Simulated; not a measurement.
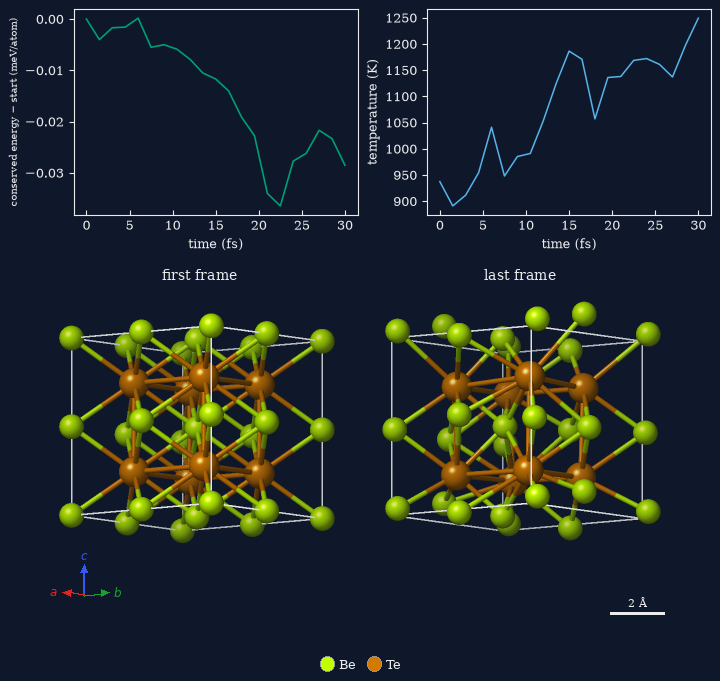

Molecular dynamics of a 16-atom cell of BeTe (built on the CsCl type), 30 fs long. A ball-and-stick model of the simulation cell, seen from a free direction. Bonds to atoms that aren't drawn are left out.

Theory: DFT, r2SCAN, plane waves, PAW. Settings: plane-wave cutoff 500 eV; k-point mesh 2 × 2 × 2; Fermi-Dirac smearing 0.086 eV; Langevin thermostat and barostat (NPT); set temperature 1000 K; time step 1.5 fs.

**How well is the energy conserved, and can the run be trusted?**

The conserved quantity stays between −0.036 and 0.00019 meV per atom of its start. A straight-line fit has a slope that amounts to −0.034 meV per atom over 30 fs (under 0.1 % of the mean kinetic energy), and the ripple about it is under 0.1 % of the kinetic energy's fluctuation. With a drift under 2 % and a ripple under 7 %, the integration is accurate. The mean temperature in the second half is 1161 K (standard deviation 45 K). The potential energy still changes at the end, so equilibrium isn't shown. The potential energy in the second half lies on average 23.7 meV per atom below the first frame. The mean pressure there is 3.1 GPa. The volume ends 0.0 % from the start.

Limits of the set-up: the k-point mesh may be coarse for a cell with partly filled bands.

Cost: 6 min on 4 threads of Arm Neoverse N1, with other jobs on the host, peak memory 1.8 GiB.
